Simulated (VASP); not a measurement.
Ba

```
Ba
1.0
     7.40568    0.00000    0.00000
     0.00000    7.40568    0.00000
     0.00000    0.00000    7.40568
Ba
8
Direct
  0.50000 0.00000 0.00000
  0.00000 0.50000 0.00000
  0.00000 0.00000 0.50000
  0.50000 0.50000 0.50000
  0.75000 0.25000 0.25000
  0.25000 0.75000 0.25000
  0.25000 0.25000 0.75000
  0.75000 0.75000 0.75000
```

Space group Fd-3m; a generated structure, not necessarily the stable one.

These are results of Kohn-Sham DFT of a periodic cell, PBEsol, VASP PAW PBE potentials, recommended (VASP 6.6.1), not measurements.

Question: What will maps of the valence pseudo-density and electron localisation function show?

Answer: Ba–Ba (3.21 Å): ρ at the midpoint is about 0.17 e/Å³; the ELF is about 0.10 at the midpoint (no localised pair shows between them).

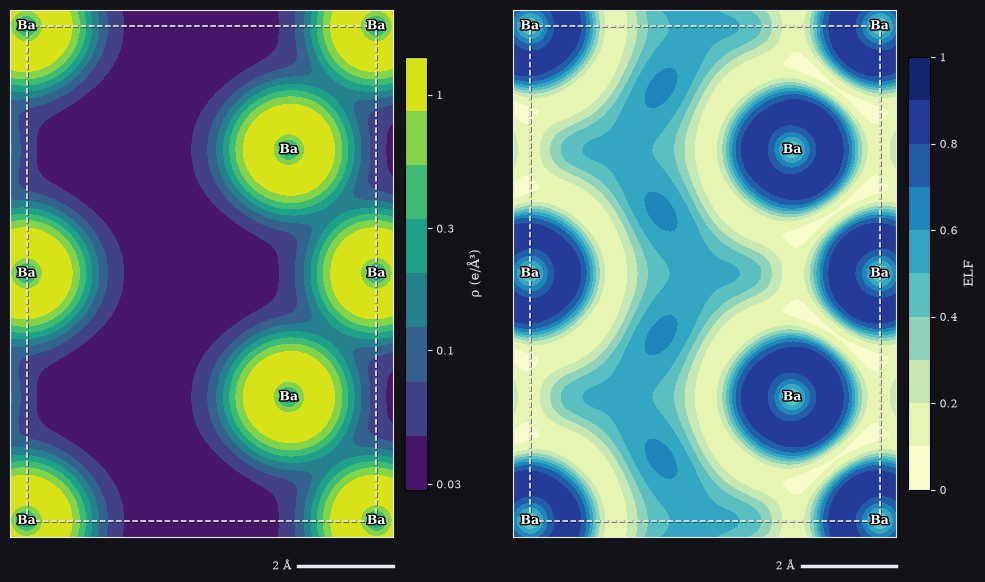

Computed valence pseudo-density and electron localisation function on the (011) plane of the conventional cell, in this order. 

Run time: the PBEsol single point behind this (2 atoms in its input) took 9.7 s (wall time) on one MPI rank of Intel Xeon 6975P-C (Granite Rapids). Command: `mpirun -np 1 vasp_std > vasp.out`. The host was shared with other jobs.
